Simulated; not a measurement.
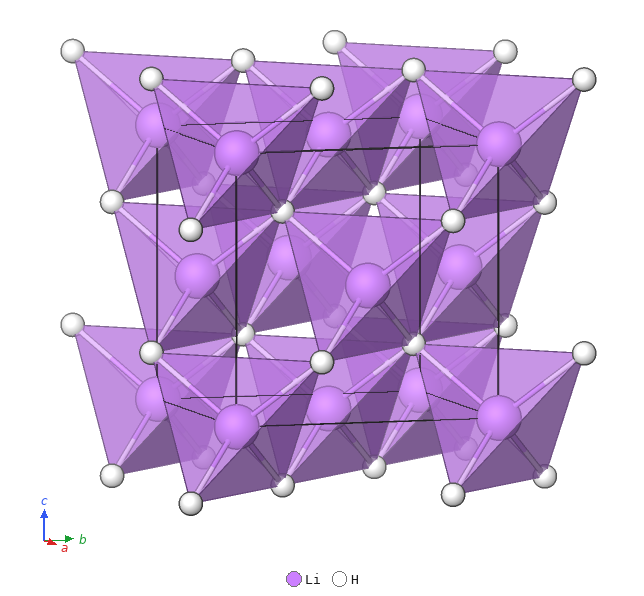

A polyhedral picture of a crystal structure, seen slightly off an axis. The wireframe shows the drawn cell (a repeat of the simulation cell). Some atoms of the next cells are drawn as well.

LiH, a = 4.290 Å, b = 4.290 Å, c = 4.290 Å, α = 90.00°, β = 90.00°, γ = 91.17°. Strictly the space group is Imm2 (No. 44, within 0.01 Å). It is a distorted form of a face-centred cubic structure, space group F-43m (No. 216) within 0.25 Å: zinc blende (sphalerite type). Provenance: a structure type filled with these elements by a generator (whether the compound takes this form wasn't checked). The cell was then strained or its atoms displaced on purpose. It was run through an electronic-structure code as a DFT input.

This one geometry was computed with an electronic-structure code (DFT, plane waves, PAW) at three levels of theory: r2SCAN, PBE and HSE06. It was relaxed with r2SCAN and then strained.

How does the band gap change with the level of theory?

Answer. PBE: a gap of 4.16 eV, indirect; r2SCAN: a gap of 4.68 eV, indirect; HSE06: a gap of 5.21 eV, indirect.

Collect the results in a table.

Answer.
| level | cutoff (eV) | k-mesh of the run's cell | gap (eV) | pressure (GPa) |
| --- | --- | --- | --- | --- |
| r2SCAN | 500 | 10×10×10 | 4.68 | 0.0 |
| PBE | 420 | 10×10×10 | 4.16 | -0.1 |
| HSE06 | 420 | 8×8×8 | 5.21 | -0.3 |

Gaps are taken on the k-mesh, the band path or extra points of each run.

Wall-clock times with 2 atoms in the input: PBE single point, 0.78 s; r2SCAN single point, 1.6 s; HSE06 single point, 14 s. They ran on 4 threads (processor not recorded). The times give a sense of scale, and aren't a controlled comparison. The program was a development build.
